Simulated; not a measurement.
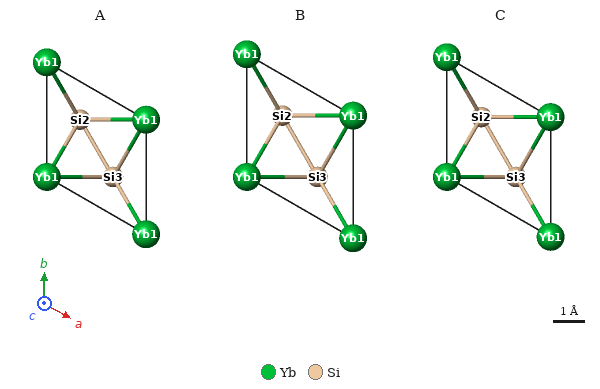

3 geometries from one relaxation of a crystal of YbSi2 (a generated structure, set up in P6/mmm) (coarse preliminary run), in shuffled order. A ball-and-stick model of the cell of the calculation, seen along the c axis.

Method: DFT PBE, scalar-relativistic, plane waves, PAW. Settings: plane-wave cutoff 420 eV; k-point mesh 6 × 6 × 6; occupations gaussian; smearing width 0.1 eV; no spin polarisation; cell and atoms relaxed; force threshold 0.05 eV/Å; at most 80 steps.

Question: Put them in the order of the run, from the start to the converged end.

Answer: A, C, B. They are steps 0, 1, 4, at +0.431 eV per cell of the calculation, +55.4 meV per cell of the calculation relative to the last. After 3 accepted moves (4 points after the start) the energy has fallen by 0.431 eV per cell of the calculation. All forces vanish by symmetry, so only the cell relaxes. Pressure: 14.59 GPa at the start and 0.25 GPa at the end. The SCF was repeated once at an unchanged geometry on a basis and grid sized afresh for the cell, which shifted the energy by 2.5 meV per cell of the calculation at most. No atom moves by more than 0.005 Å relative to the cell. The drawn cell changes as follows: a = b 3.780 → 4.047 Å (+7.1 %), c 4.093 → 3.921 Å (−4.2 %); the volume changes by +9.8 %. Near-neighbour distances that change, for instance: Si2–Si3 2.182 → 2.336 Å, Yb1–Si2 2.992 → 3.050 Å. The space group stays P6/mmm (No. 191).

Limits of the set-up: 4f states are treated without a Hubbard U.

Cost: the PBE cell relaxation behind this (3 atoms in its input) took 2.4 s (wall time) on 8 threads of AMD EPYC 7R43 (Zen 3), with a peak memory of 0.45 GiB. Launch command: `dft run input.yaml --threads 8 --pin off --max-ram 14336MiB --backend cpu --events-out ev --progress --plain --runs-dir out`. The host was shared, and the program was a development build.
